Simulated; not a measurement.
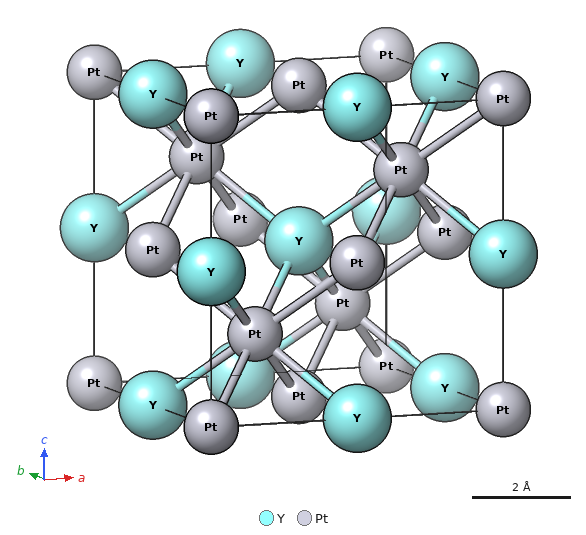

Drawn in the ball-and-stick manner and seen slightly off an axis. The parallelepiped is the conventional unit cell. Cell: a = 6.46 Å, b = 6.46 Å, c = 6.46 Å, α = 90.00°, β = 90.00°, γ = 90.00°.

The starting point was a random cell made by a generator, so it need not be a real form of the compound. Earlier steps of the study may have refined or changed the cell and positions. A calculation with the program used it as input.

> Describe the arrangement of the atoms.

Formula: YPt₂. The structure has F-43m (No. 216) symmetry and a face-centred cubic lattice. One cell contains 4 Y, 8 Pt, 12 atoms in all. With all contacts inside bonding distance counted, the coordination numbers are Y 4 and Pt 4 to 8 (mean 6.0).

Run with an electronic-structure code, DFT PBE, scalar-relativistic, plane waves, PAW and these settings: a cutoff energy of 420 eV, k-points about 0.14 Å⁻¹ apart, Gaussian smearing of 0.1 eV, no spin polarisation.

> What is the electronic character?

No gap: in this calculation bands cross the Fermi level.

> List the Bader charges.

Y +1.80 e; Pt -1.03 to -0.77 e.

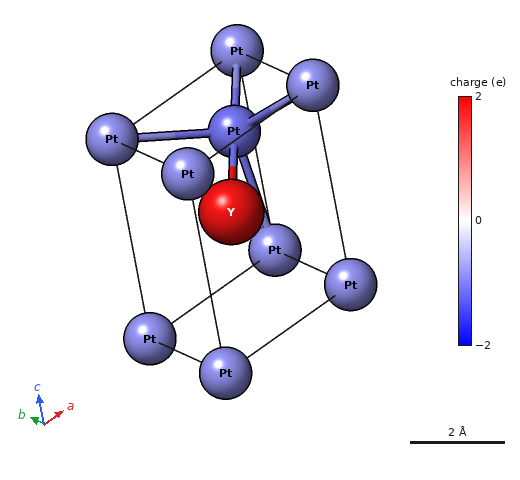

The atoms coloured by those charges. The run's cell of 3 atoms is drawn, so axes and origin can differ from the first picture.

> Can this geometry be taken as optimised?

Yes. All forces vanish to within 0.01 eV/Å. The pressure is 0.0 GPa, close to zero.

The PBE single point behind this (3 atoms in its input) needed 80 s of wall time on one thread of Intel Xeon Platinum 8259CL (Skylake/Cascade Lake), with a peak memory of 0.5 GiB. Command: `dft run input.yaml --threads 1 --pin off --max-ram 2048MiB --backend cpu --events-out ev --progress --plain --runs-dir out`. The host was shared with other jobs. The program was a development build.
